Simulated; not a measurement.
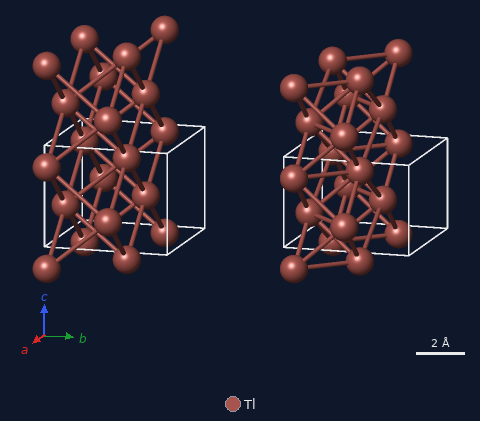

Two geometries of crystalline Tl (a generated structure, set up in P4_2/mcm) (coarse preliminary run), drawn at one scale. One is the start of a relaxation, the other its converged end. A ball-and-stick model of the cell of the calculation, repeated 2 × 1 × 2 with one cell outlined, seen slightly off an axis.

These are results of DFT PBE, scalar-relativistic, plane waves, PAW, not measurements. Set-up: plane-wave cutoff 420 eV; k-point mesh 4 × 4 × 4; occupations gaussian; smearing width 0.1 eV; no spin polarisation; cell and atoms relaxed; force threshold 0.04 eV/Å; at most 70 steps.

**Which geometry has the lower energy?**

The left one is the relaxed one. The largest moves relative to the cell, 0.37 Å, are those of Tl atoms. The drawn cell changes as follows: a = b 5.487 → 5.376 Å (−2.0 %), c 3.886 → 4.360 Å (+12.2 %); the volume changes by +7.7 %. Near-neighbour distances that change, for instance: Tl–Tl 3.121 → 3.797 Å, Tl–Tl 2.940 → 3.459 Å, Tl–Tl 3.813 → 3.464 Å. Bond angles that change, for instance: Tl–Tl–Tl 82.7° → 78.2°, Tl–Tl–Tl 115.9° → 113.4°, Tl–Tl–Tl 64.1° → 66.6°. The space group (tolerance 0.01 Å) goes from P4_2/mcm (No. 132) to I4/mmm (No. 139). The energy falls by 477 meV per atom in 5 accepted moves (6 points after the start). Largest force component: 2.1 eV/Å at the start, 0.0026 eV/Å at the end. The pressure goes from 11.00 to 0.04 GPa. The SCF was repeated once at an unchanged geometry on a basis and grid sized afresh for the cell, which shifted the energy by 0.7 meV per atom at most.

Limits of the set-up: the k-point mesh may be coarse for a cell with partly filled bands.

Timing: the PBE cell relaxation behind this (4 atoms in its input) took 44 s on one thread of Intel Xeon at 2.5 GHz (Skylake/Cascade Lake), with a peak memory of 0.4 GiB. The command was `dft run input.yaml --threads 1 --pin off --max-ram 2560MiB --backend cpu --events-out ev --progress --plain --runs-dir out`. The host was shared with other jobs. The program was a development build.
